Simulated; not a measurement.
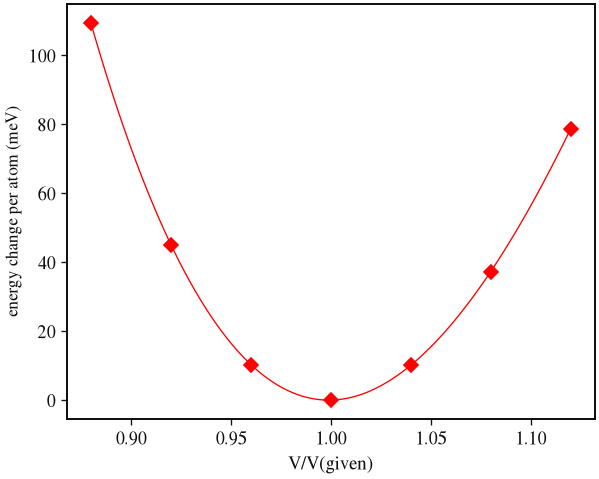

The figure shows the energy change per atom against V/V(given).

Computed with an electronic-structure code: plane-wave DFT, scalar-relativistic PAW made under PBE with cores redone for the functional, no dispersion; the given relaxed cell is scaled uniformly, energy at zero smearing counts from the unscaled cell, pressure at the given Fermi-Dirac smearing is positive in compression. Level: LDA, spin-polarised. The state reached is without moments.

Question: For which of these solids was it computed?
A. Ru, P6_3/mmc (No. 194), 13.1 Å³/atom
B. Mn, Im-3m (No. 229), 10.1 Å³/atom
C. Ti, P6_3/mmc (No. 194), 16.1 Å³/atom

Answer: C, Ti: energy change per atom from 0 meV to 109 meV, V0 16.1 Å³/atom, B0 127 GPa. The others give: Mn, energy change per atom from 0 meV to 185 meV, V0 10.1 Å³/atom, B0 330 GPa; Ru, energy change per atom from 0 meV to 275 meV, V0 13.09 Å³/atom, B0 367 GPa.

For Mn, limits of the calculation: search for a lower magnetic state is off.

Run times: 21 timed runs behind this (inputs of 2 atoms) needed 1.9 to 7.5 s of wall time each (median 6.5 s), on 2 to 4 threads (processor not recorded). The program was a development build.
